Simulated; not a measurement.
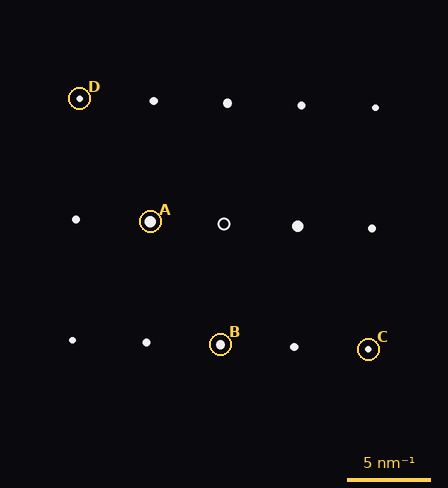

Simulated selected-area electron diffraction pattern (100 kV, kinematic approximation, thin crystal, B = 0.5 Å² for all atoms). The zone axis points towards the electron source and the pattern is seen from the source side.

Ir, space group P6_3/mmc (No. 194), a = 2.75 Å, c = 8.97 Å (hexagonal axes). Structure: the end point of a relaxation with DFT, revPBE, plane waves (420 eV) with PAW, scalar-relativistic; the starting structure was generated, so it need not be a known form of this composition.

Spot A is indexed 0 0 -4 and spot B -1 2 0.

What are the indices of the remaining marked spots?

Answer. C = −2A + B = -1 2 8 (d = 0.869 Å). D = 2A − B = 1 -2 -8 (d = 0.869 Å).

Find the zone axis.

Answer. The cross product of A and B is parallel to [210]; every spot obeys hu + kv + lw = 0.

What are the spacings of A and B and the angle between them?

Answer. d(A) = 2.244 Å, d(B) = 1.374 Å, and the angle is 90.0°.

Timing: the revPBE relaxation behind this (4 atoms in its input) took 37 s on 2 threads (processor not recorded). The program was a development build.
